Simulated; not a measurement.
# Two runs on K2S

System: K2S (Fm-3m, 3 atoms in the cell).
Method of the first run: DFT, PBE, plane waves, PAW, no spin polarisation.

The structure was built on a prototype by a generator. The geometry comes from this level: r2SCAN (a point of a series of strains). Text and figures count atoms from 1; the logs count them from 0 in places.

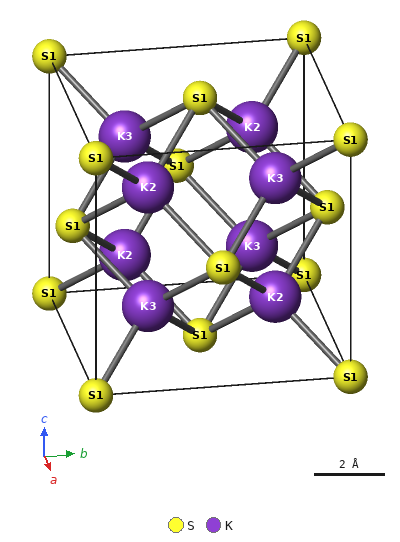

Fig. 1: The structure as given in the input (ball-and-stick view of the cell 4 times as large as that of the calculation, set on its symmetry axes, seen at an oblique angle; atoms are numbered from 1 in the order of the input). Near neighbours in the crystal (not all of them lie inside the picture): S has 8 K at 3.21 Å; K has 4 S at 3.21 Å.

Input file, the first run:
```yaml
crystal:
  lattice:
    - [0.0, 3.7027568457, 3.7027568457]
    - [3.7027568457, 0.0, 3.7027568457]
    - [3.7027568457, 3.7027568457, 0.0]
  atoms:
    - { symbol: S, position: [0.0, 0.0, 0.0] }
    - { symbol: K, position: [0.25, 0.25, 0.25] }
    - { symbol: K, position: [0.75, 0.75, 0.75] }
kpoints:
  mp_grid: { grid: [6, 6, 6] }
  band_path:
    path:
      - [0.0, 0.0, 0.0]
      - [0.5, 0.0, 0.5]
      - [0.625, 0.25, 0.625]
      - [0.375, 0.375, 0.75]
      - [0.5, 0.5, 0.5]
      - [0.5, 0.25, 0.75]
      - [0.0, 0.5, 0.5]
    npoints: 1
hamiltonian:
  xc: pbe
scf:
  occupations: { method: fermi_dirac, width: 0.02 }
  n_extra_bands: 4
output:
  forces: true
  stress: true
  eigenvalues: true
```

Command:
```bash
dft run input.yaml --threads 2 --pin off --max-ram 2211MiB --backend cpu --events-out ev --progress --plain --runs-dir out
```

Hardware: 2 threads of an Arm (aarch64) CPU, shared host.

Output, shortened to warnings, some set-up lines, iterations and results (the first run):
```
Basis set: ecut = 420 eV, 1989 PW (Γ), exchange–correlation on 72×72×72 points (8 copies of the dense FFT grid, shifted against one another)
Symmetry: 48 space group operations
k-points: 16 of 216
Initial density: superposition of atomic densities (neutral atoms: chi_scale 0, normalization atom), corrected by the library's trained network
[...]
SCF iter   1: F=—  HF=-3980.857450 eV  |F-HF|=—  |Δ(HF+E_count)|=         —  Δρ=5.96e-4  dr2=7.74e-4  ethr=1.77e-3  ⟨swp⟩=6.3  Hψ=1491  notcnv=0
SCF iter   2: F=—  HF=-3980.856331 eV  |F-HF|=—  |Δ(HF+E_count)|=   1.12e-3  Δρ=4.71e-4  dr2=3.79e-4  ethr=3.22e-6  ⟨swp⟩=2.1  Hψ=630  notcnv=0
SCF iter   3: F=—  HF=-3980.856243 eV  |F-HF|=—  |Δ(HF+E_count)|=   8.77e-5  Δρ=1.48e-4  dr2=1.97e-5  ethr=1.58e-6  ⟨swp⟩=2.0  Hψ=318  notcnv=0
SCF iter   4: F=—  HF=-3980.856240 eV  |F-HF|=—  |Δ(HF+E_count)|=   3.29e-6  Δρ=9.47e-5  dr2=1.15e-5  ethr=8.22e-8  ⟨swp⟩=3.0  Hψ=467  notcnv=0
SCF iter   5: F=—  HF=-3980.856237 eV  |F-HF|=—  |Δ(HF+E_count)|=   2.78e-6  Δρ=4.45e-5  dr2=2.43e-6  ethr=4.81e-8  ⟨swp⟩=2.0  Hψ=290  notcnv=0
SCF iter   6: F=-3980.856237 eV  HF=-3980.856237 eV  |F-HF|=5.58e-8  |Δ(HF+E_count)|=   6.64e-7  Δρ=8.41e-6  dr2=7.73e-8  ethr=4.17e-10  ⟨swp⟩=3.0  Hψ=1018  notcnv=0
SCF 1 converged in 6 iterations: F = -3980.856237 eV  dr2 = 7.73e-8
NSCF: frozen V_eff on 7 k-points
SCF converged after 6 iterations
Free energy (F): -3980.856237 eV
Harris-Foulkes:  -3980.856237 eV  (|F-HF|=5.58e-8)
Internal energy: -3980.856237 eV  (E = F + TS)
E sigma→0 (E₀):  -3980.856237 eV
Fermi energy:    3.840085 eV
--- Per-component energies (eV) ---
  E_band       = -226.987850
  E_kinetic    = 615.981564
  E_local      = -1375.385790  (includes V_loc(G=0)·N_el)
  E_nonlocal   = 53.730064
  E_hartree    = 480.105084
  E_xc         = -368.650893
  E_vxc        = -418.775737  (∫ρ·V_xc dr)
  E_paw        = -2164.007812  (= ΣΔE_a)
  E_vpaw       = -62.749220  (= ΣTr[D̂ρ^β])
  E_aug_tail   = -0.000005  (compensation charges beyond the density's cutoff)
  E_ewald      = -1222.628448
  E_smearing   = -0.000000  (= −TS)
  E_closure    = 0.000000  (closes the sum)
  Σ components = -3980.856237   (vs F -3980.856237, Δ=0.00e0)
--- Forces (eV/Å), atoms counted from 1 ---
  atom   1  S     -0.00000000     0.00000000     0.00000000
  atom   2  K     -0.00000000     0.00000000     0.00000000
  atom   3  K     -0.00000000    -0.00000000     0.00000000
  max |Σ_I F_I| component: 1.85e-17 eV/Å
--- Stress (GPa, compression-positive) ---
        0.444644       0.000000      -0.000000
       -0.000000       0.444644      -0.000000
       -0.000000      -0.000000       0.444644
  P = ⅓ Tr σ = 0.4446 GPa (4.446 kbar)
```

For the second run the input was changed thus:
```diff
-  xc: pbe
+  xc: r2scan
-  occupations: { method: fermi_dirac, width: 0.02 }
+  occupations: { method: fixed }
```

What does this change do to the results?

The total energies belong to different methods, so their difference says nothing on which is more stable or more accurate. The gap on the mesh goes from 2.38 to 2.75 eV. The pressure goes from 0.44 to 0.01 GPa. The functional changes from PBE to r2SCAN. The number of SCF iterations is the same. The default cutoff goes from 420 to 500 eV with the change. The plane waves at Γ go from 1989 to 2637.

Output, shortened to warnings, some set-up lines, iterations and results (the second run):
```
Basis set: ecut = 500 eV, 2637 PW (Γ), exchange–correlation on 160×160×160 points (64 copies of the dense FFT grid, shifted against one another)
Symmetry: 48 space group operations
k-points: 16 of 216
Initial density: superposition of atomic densities (neutral atoms: chi_scale 0, normalization atom), corrected by the library's trained network
[...]
SCF iter   1: F=—  HF=-3994.539162 eV  |F-HF|=—  |Δ(HF+E_count)|=         —  Δρ=3.68e-3  dr2=1.06e-2  dr2_τ=3.91e-3  ethr=1.77e-3  ⟨swp⟩=4.8  Hψ=1227  notcnv=0  defer=19
SCF iter   2: F=—  HF=-3994.564650 eV  |F-HF|=—  |Δ(HF+E_count)|=   2.55e-2  Δρ=1.73e-3  dr2=1.58e-3  dr2_τ=1.55e-4  ethr=4.40e-5  ⟨swp⟩=3.0  Hψ=618  notcnv=0  defer=29
SCF iter   3: F=—  HF=-3994.564896 eV  |F-HF|=—  |Δ(HF+E_count)|=   2.47e-4  Δρ=6.02e-4  dr2=3.05e-4  dr2_τ=3.30e-5  ethr=6.59e-6  ⟨swp⟩=2.0  Hψ=355  notcnv=0  defer=29
SCF iter   4: F=—  HF=-3994.564914 eV  |F-HF|=—  |Δ(HF+E_count)|=   1.79e-5  Δρ=1.12e-4  dr2=7.54e-6  dr2_τ=2.76e-6  ethr=1.27e-6  ⟨swp⟩=2.0  Hψ=335  notcnv=0  defer=29
SCF iter   5: F=—  HF=-3994.564919 eV  |F-HF|=—  |Δ(HF+E_count)|=   4.93e-6  Δρ=1.77e-5  dr2=1.89e-7  dr2_τ=2.54e-8  ethr=3.14e-8  ⟨swp⟩=3.0  Hψ=448  notcnv=0  defer=3
SCF iter   6: F=-3994.564919 eV  HF=-3994.564919 eV  |F-HF|=9.77e-9  |Δ(HF+E_count)|=   3.21e-7  Δρ=3.31e-6  dr2=1.41e-8  dr2_τ=5.49e-10  ethr=4.17e-10  ⟨swp⟩=7.9  Hψ=1587  …
SCF 1 converged in 6 iterations: F = -3994.564919 eV  dr2 = 1.41e-8
NSCF: frozen V_eff on 7 k-points
SCF converged after 6 iterations
Free energy (F): -3994.564919 eV
Harris-Foulkes:  -3994.564919 eV  (|F-HF|=9.77e-9)
Internal energy: -3994.564919 eV  (E = F + TS)
E sigma→0 (E₀):  -3994.564919 eV
Fermi energy:    2.354664 eV
--- Per-component energies (eV) ---
  E_band       = -243.471674
  E_kinetic    = 615.540402
  E_local      = -1373.568183  (includes V_loc(G=0)·N_el)
  E_nonlocal   = 53.304808
  E_hartree    = 479.181392
  E_xc         = -360.619575
  E_vxc        = -468.565681  (∫ρ·V_xc dr)
  E_paw        = -2185.273174  (= ΣΔE_a)
  E_vpaw       = -55.428663  (= ΣTr[D̂ρ^β])
  E_aug_tail   = -0.000003  (compensation charges beyond the density's cutoff)
  E_vtau       = 26.882941  (kinetic-family band-sum trace: ∫τ·v_τ [+ j·A + Jᵃ·Aᵃ] dr)
  E_ewald      = -1222.628448
  E_core_change = -0.502137  (= ΣΔE_core)
  E_smearing   = -0.000000  (= −TS)
  E_closure    = -0.000000  (closes the sum)
  Σ components = -3994.564919   (vs F -3994.564919, Δ=0.00e0)
--- Forces (eV/Å), atoms counted from 1 ---
  atom   1  S     -0.00000000     0.00000000     0.00000000
  atom   2  K      0.00000000    -0.00000000     0.00000000
  atom   3  K      0.00000000     0.00000000     0.00000000
  max |Σ_I F_I| component: 6.94e-18 eV/Å
--- Stress (GPa, compression-positive) ---
        0.006535      -0.000000       0.000000
       -0.000000       0.006535       0.000000
        0.000000       0.000000       0.006535
  P = ⅓ Tr σ = 0.0065 GPa (0.065 kbar)
```

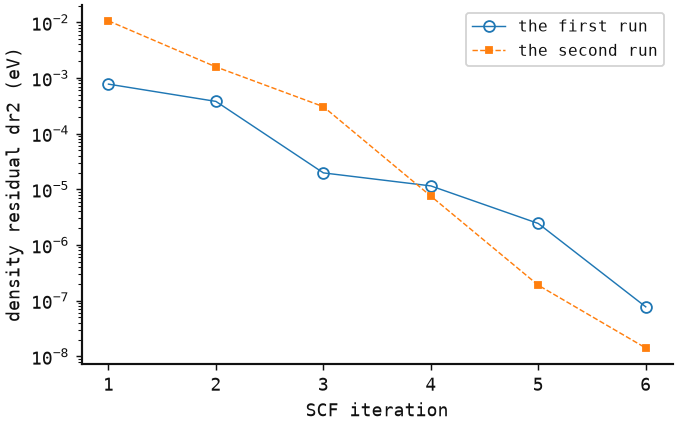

Fig. 2: Convergence of the two runs: density residual dr2 against the SCF iteration. The first run takes 6 iterations in all, and the second run takes 6.

The two runs side by side:

| quantity | the first run | the second run |
| --- | --- | --- |
| outcome | converged | converged |
| free energy per atom (eV) | −1326.9521 | −1331.5216 |
| gap on the mesh (eV) | 2.38 | 2.75 |
| pressure (GPa) | 0.44 | 0.01 |
| largest force (eV/Å) | 0.000 | 0.000 |
| SCF iterations | 6 | 6 |
| irreducible k-points | 16 | 16 |
| plane waves at Γ | 1989 | 2637 |
| wall time (shared host) | 1.2 s | 3.2 s |
